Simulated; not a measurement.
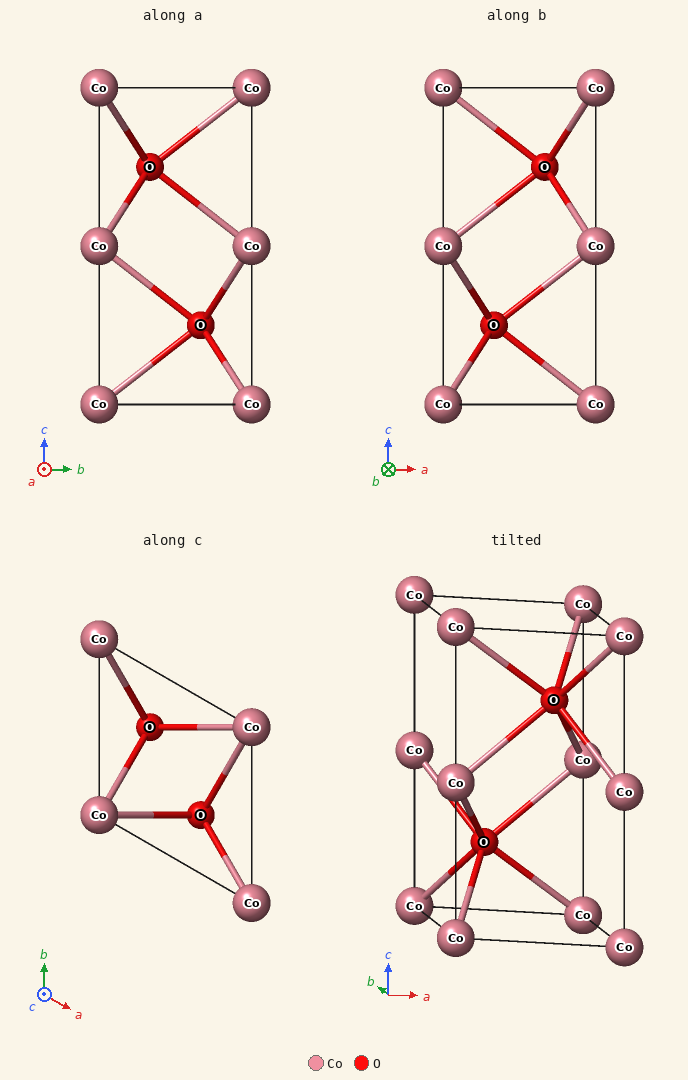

Structure drawing (ball-and-stick), viewed along the a axis, along the b axis, along the c axis and slightly off an axis. The wireframe shows the conventional unit cell.

Lattice parameters: a = 2.8512 Å, b = 2.8512 Å, c = 5.1352 Å, α = 90.000°, β = 90.000°, γ = 120.000°.

Question: Express the structure as a CIF in P1 with every atom of the cell.

Answer:
```cif
data_structure
_symmetry_space_group_name_H-M 'P 1'
_symmetry_Int_Tables_number 1
_cell_length_a 2.8512
_cell_length_b 2.8512
_cell_length_c 5.1352
_cell_angle_alpha 90.000
_cell_angle_beta 90.000
_cell_angle_gamma 120.000
_cell_volume 36.15
loop_
_atom_site_label
_atom_site_type_symbol
_atom_site_fract_x
_atom_site_fract_y
_atom_site_fract_z
_atom_site_occupancy
Co1 Co 0.0000 0.0000 0.0000 1
Co2 Co 0.0000 0.0000 0.5000 1
O1 O 0.3333 0.6667 0.2500 1
O2 O 0.6667 0.3333 0.7500 1
```

The structure comes from a structure type filled with these elements by a generator (whether the compound takes this form wasn't checked). Earlier steps of the study, as a rule a relaxation of our own, may have changed the cell and positions, so they can lie some per cent off the listed ones. It was the input of a calculation with the program.
